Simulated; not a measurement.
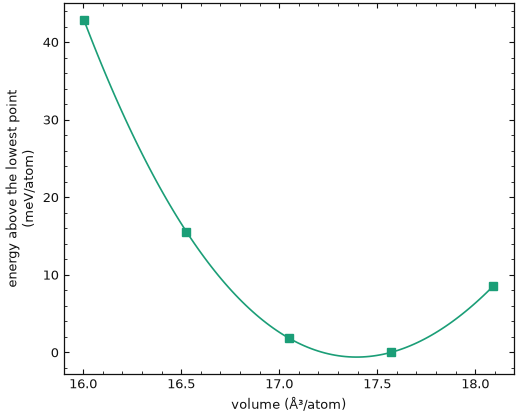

Plotted: energy above the lowest point against volume for Ti, space group Fm-3m (No. 225) (one of a set of cubic test structures, which need not be the stable phase).

Calculation (development build): equation of state of a cubic crystal from periodic Kohn-Sham density functional theory without spin, third-order Birch-Murnaghan fit to the free energies; pressure of the converged LAPW basis. Level: r2SCAN.

- structure type: fcc
- atoms in cell: 1
- space group number: 225
- lattice centring: face-centred primitive
- k mesh: 14×14×14
- occupation method: Fermi–Dirac
- occupation width: 0.1 eV
- datasets: all-electron LAPW
- density tolerance: 1e−09 eV
- bands: 10
- nucleus: point
- search for lower states: default

From this curve and the settings, what does the calculation give for the pressure at the same points?

The pressure falls from 10.6 GPa at volume 16.00 Å³/atom to −4.1 GPa at 18.09 Å³/atom, and changes sign near 17.40 Å³/atom.

```tsv
volume (Å³/atom)	pressure (GPa)
16.00	10.6
16.53	6.2
17.05	2.3
17.57	-1.1
18.09	-4.1
```

Note: cubic model structure, not the ambient form; modest k-mesh, values are not fully converged in k.
